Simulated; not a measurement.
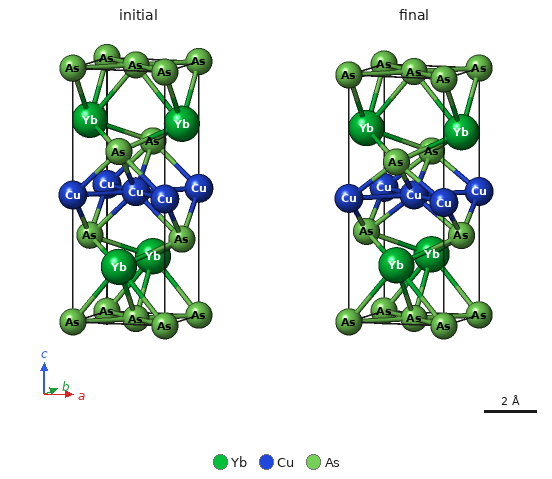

The structure of a crystal of YbCuAs2 (a generated structure, set up in P4/nmm) (coarse preliminary run) before (left) and after (right) a relaxation, at one scale.

A ball-and-stick model of the cell of the calculation, seen slightly off an axis.

Level of theory: DFT PBE, scalar-relativistic, plane waves, PAW. Settings: plane-wave cutoff 420 eV; k-point mesh 6 × 6 × 2; occupations gaussian; smearing width 0.1 eV; no spin polarisation; cell and atoms relaxed; force threshold 0.05 eV/Å; at most 80 steps.

**Describe what moved and what it gained.**

Over 3 accepted moves (4 points after the start) the energy falls by 61.7 meV per atom. Largest force component: 1.3 eV/Å at the start, 0.048 eV/Å at the end. The pressure goes from 2.26 to −0.02 GPa. At 1 point the geometry stayed and the basis and grid were re-selected for the new cell (energy shift of 0.2 meV per atom at most each time). The largest moves relative to the cell, 0.23 Å, are those of As atoms. Largest moves by element: As 0.23 Å, Yb 0.12 Å. Cu stays in place. Cell: a = b 3.820 → 3.947 Å (+3.3 %), c 9.953 → 9.686 Å (−2.7 %). Volume +3.9 %. Some distances before and after: As–Cu 2.614 → 2.484 Å, As–Yb 2.866 → 2.976 Å, As–Yb 2.940 → 3.031 Å, As–As 2.701 → 2.791 Å. The space group stays P4/nmm (No. 129).

Limits of the set-up: 4f states are treated without a Hubbard U.

The PBE cell relaxation behind this (8 atoms in its input) took 18 s on 8 threads of Arm Neoverse V1, with a peak memory of 1 GiB. Command: `dft run input.yaml --threads 8 --pin off --max-ram 14336MiB --backend cpu --events-out ev --progress --plain --runs-dir out`. The host was shared, and the program was a development build.
